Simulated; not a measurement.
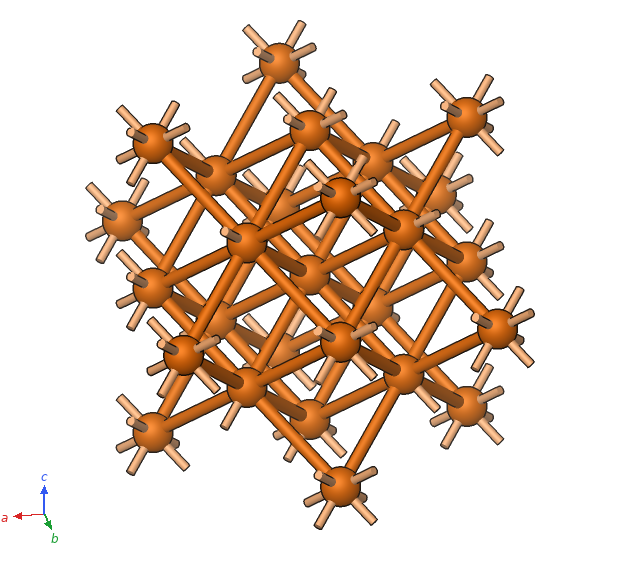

A cut-out of a periodic net derived from a crystal structure. Nodes are coloured by topological kind. Short stubs are edges that leave the cut-out.

### Classify the net: periodicity, connectivity, name.

A uninodal 8-connected, three-periodic net. It is the bcu net, known from CsCl and the body-centred cubic metals.

### Give point symbol and coordination sequence.

4^24.6^4, sequence 8, 26, 56, 98.

The net was derived as follows. SiGe (space group Pm-3m, No. 221): the input geometry of an electronic-structure calculation (not necessarily at equilibrium); the starting structure was generated, so it need not be a known form of this composition. Bonds are taken as Ge–Si below 3.1 Å; no other contact counts. The graph is simplified in the usual way: terminal and isolated atoms are pruned, two-connected atoms become edges. Ge and Si are 8-connected nodes.

Timing: the PBE single point behind this (2 atoms in its input) took 3.8 s of wall time on 4 threads (processor not recorded). The program was a development build.
